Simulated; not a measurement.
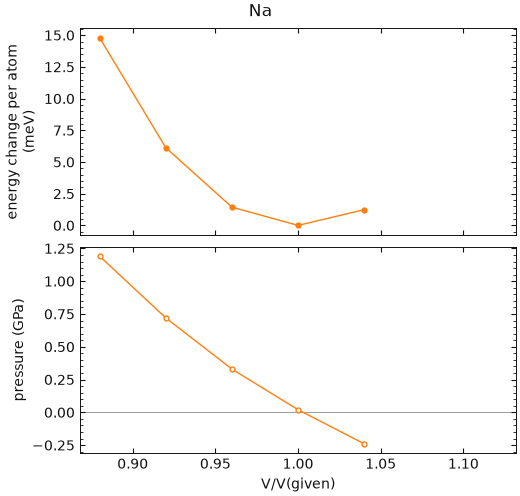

The picture above shows the energy change per atom and pressure against V/V(given) for Na, space group P6_3/mmc (No. 194).

Starting cell:
```xyz
4
Lattice="3.7623 0.0000 0.0000 -1.8811 3.2582 0.0000 0.0000 0.0000 12.1994" Properties=species:S:1:pos:R:3 pbc="T T T"
Na   -1.8811    3.2582    0.0000
Na   -1.8811    3.2582    6.0997
Na    0.0000    2.1722    3.0498
Na    1.8811    1.0861    9.1495
```

Method: plane-wave DFT, scalar-relativistic PAW made under PBE with cores redone for the functional, no dispersion; the given relaxed cell is scaled uniformly, energy at zero smearing counts from the unscaled cell, pressure at the given Fermi-Dirac smearing is positive in compression. Level: BLYP, no spin polarisation.

wave cutoff 420 eV; smearing width 0.1 eV; k mesh 13×13×4.

V(given) is 37.39 Å³/atom.

The points at V/V(given) 1.08 and 1.12 are left out of the plot. What values does the calculation give there?

| V/V(given) | energy change per atom (meV) | pressure (GPa) |
| --- | --- | --- |
| 1.08 | 4.68 | −0.46 |
| 1.12 | 9.94 | −0.63 |

Run times: 7 timed runs behind this (BLYP equation of state; inputs of 4 atoms) needed 4.4 to 8.5 s of wall time each (median 5.8 s), on 2 threads (processor not recorded). The program was a development build.
